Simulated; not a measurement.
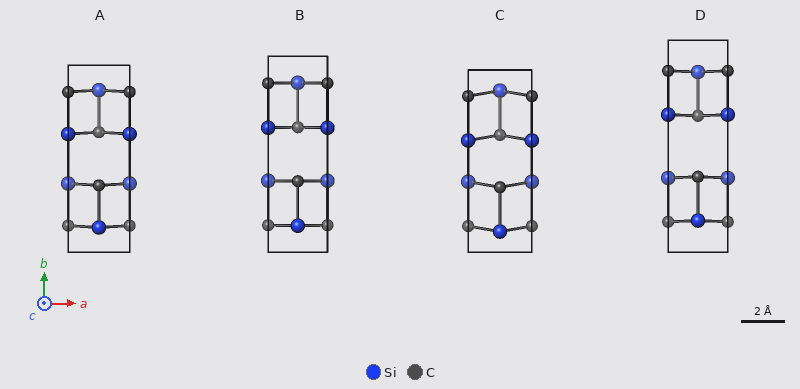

4 geometries from one relaxation of crystalline SiC (built on the TlCl-63 type type), in shuffled order. A ball-and-stick model of the conventional cell (2 times the calculation's cell), seen along the c axis. Lengths and directions refer to the drawn axes.

Computed with DFT, PBEsol, plane waves, PAW. Set-up: plane-wave cutoff 420 eV; k-point mesh 8 × 8 × 6; occupations fermi dirac; smearing width 0.03 eV; no spin polarisation; cell and atoms relaxed; force threshold 0.01 eV/Å; at most 120 steps.

Q: Order the frames from highest to lowest energy.

A: C, A, B, D. They are steps 0, 2, 3, 15, at +547 meV per atom, +139 meV per atom, +41.0 meV per atom relative to the last. The largest moves relative to the cell, 0.36 Å, are those of Si atoms. C stays in place. The drawn cell changes as follows: a 2.967 → 2.776 Å (−6.4 %), b 8.489 → 9.869 Å (+16.3 %), c 3.276 → 2.808 Å (−14.3 %); the volume changes by −6.7 %. Among the contacts that change: Si–Si 2.525 → 3.266 Å, Si–Si 3.276 → 2.808 Å, Si–Si 3.207 → 2.800 Å, C–Si 2.225 → 1.975 Å. Bond angles that change, for instance: Si–C–Si 166.7° → 176.7°, C–Si–C 166.7° → 176.7°, C–Si–C 83.4° → 91.6°. The space group stays Cmcm (No. 63). After 12 accepted moves (15 points after the start) the energy has fallen by 547 meV per atom. Largest force component: 2.4 eV/Å at the start, 0.00023 eV/Å at the end. The pressure goes from −22.36 to 0.00 GPa. The SCF was repeated 3 times at an unchanged geometry on a basis and grid sized afresh for the cell, which shifted the energy by 4.8 meV per atom at most.

Time and hardware: the PBEsol relaxation behind this (4 atoms in its input) took 13 s of wall time on 2 threads of AMD EPYC 7R13 (Zen 3), with a peak memory of 0.56 GiB. Launch command: `dft run input.yaml --threads 2 --pin off --max-ram 20275MiB --backend cpu --events-out ev --progress --plain --runs-dir out`. The host was shared, and the program was a development build.
